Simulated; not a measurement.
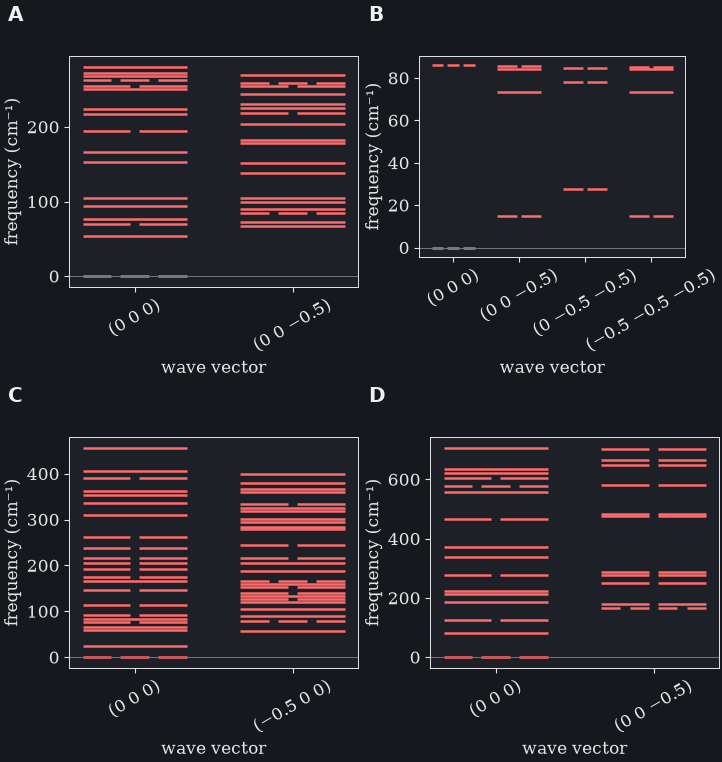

Each panel shows the phonon frequencies at several wave vectors (in fractions of the reciprocal vectors of the given cell) for one of these solids: GaN, P4_2/mnm (No. 136), 12.3 Å³/atom; Ge, Cmmm (No. 65), 24.5 Å³/atom; LiCl, Pmc2_1 (No. 26), 20.9 Å³/atom; RbBr, F-43m (No. 216), 59.1 Å³/atom.

How it was computed, with an electronic-structure code: harmonic phonon frequencies at the irreducible points of a q mesh with atoms at rest in the given cell, q in fractions of the reciprocal cell vectors, no long-range term at q = 0, imaginary frequencies are negative, the first points where there are many; plane waves with PAW datasets. Level: PBE, no spin polarisation.

Which panel belongs to which solid?

Answer. A is Ge (modes from 0.0 to 280.7 cm⁻¹); B is RbBr (modes from 0.0 to 86.0 cm⁻¹); C is LiCl (modes from 0.0 to 456.6 cm⁻¹); D is GaN (modes from 0.0 to 707.0 cm⁻¹).

For GaN, limits of the calculation: response not fully shown to be converged on the k mesh.

For Ge, limits of the calculation: a crossing between the sampled k points may be missed.

For LiCl, limits of the calculation: vibrations at or below zero.

Timing: 4 timed runs behind this (PBE phonon) took 3.7 to 10 min of wall time each, on 1 to 4 threads of Arm Neoverse V1 or Arm Neoverse V2. Launch command of the longest: `dft run input.yaml --threads 4 --pin off --max-ram 8192MiB --backend cpu --events-out ev --progress --plain --runs-dir out`. The hosts were shared, so the times are rough. The program was a development build.
